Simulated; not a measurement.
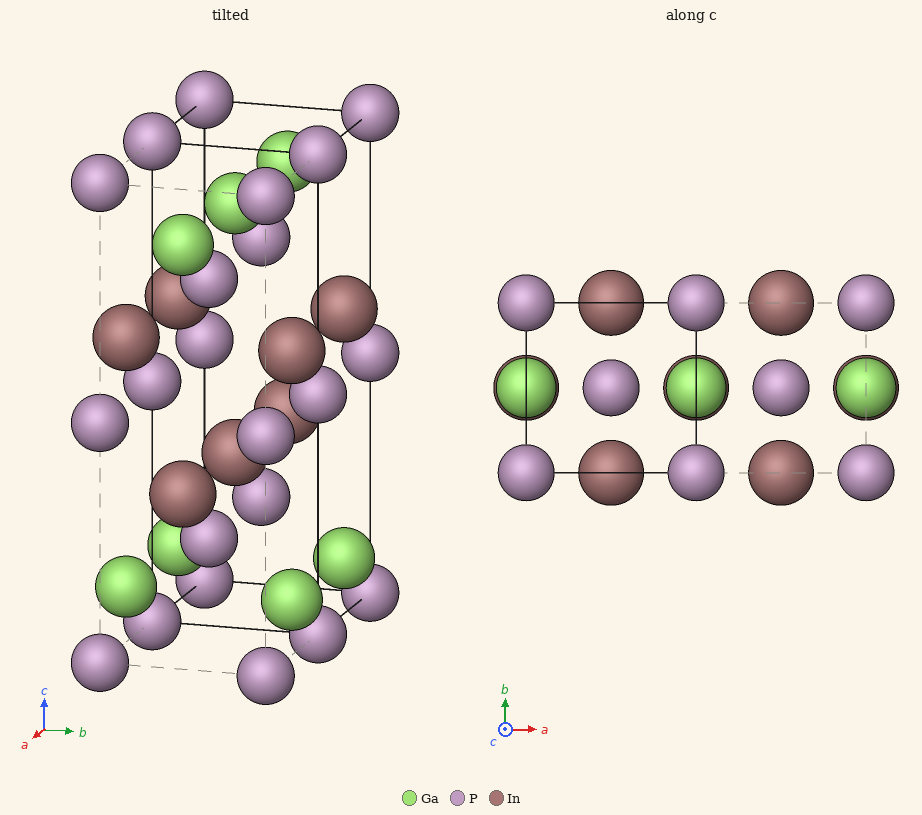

Crystal structure, spheres-only style, seen slightly off an axis and along the c axis. A block of 2×1×1 cells is shown, with one conventional unit cell in solid outline.

InGaP₂, space group P-4m2 (No. 115), a = 4.01 Å, b = 4.01 Å, c = 11.42 Å, α = 90.00°, β = 90.00°, γ = 90.00°.

Electronic-structure method: DFT, PBE, plane waves, PAW. Parameters: plane waves to 420 eV, a 6×6×2 mesh of k-points, Fermi-Dirac smearing of 0.02 eV, no spin polarisation.

What does the calculation say: metal or gapped?

Answer. A semiconductor at this level, with a gap of 0.98 eV, direct.

What pressure does the calculation give for this cell?

Answer. The computed pressure is 2.0 GPa (compressed: it would expand).

The structure comes from a structure type filled with these elements by a generator (whether the compound takes this form wasn't checked). Earlier steps of the study, as a rule a relaxation of our own, may have changed the cell and positions, so they can lie some per cent off the listed ones. It was run through an electronic-structure code as a DFT input.

Cost: the PBE band structure behind this (8 atoms in its input) took 14 s (wall time) on 4 threads of Arm Neoverse V2, with a peak memory of 0.77 GiB. The command was `dft run input.yaml --threads 4 --pin off --max-ram 6451MiB --backend cpu --events-out ev --progress --plain --runs-dir out`. The host was shared, and the program was a development build.
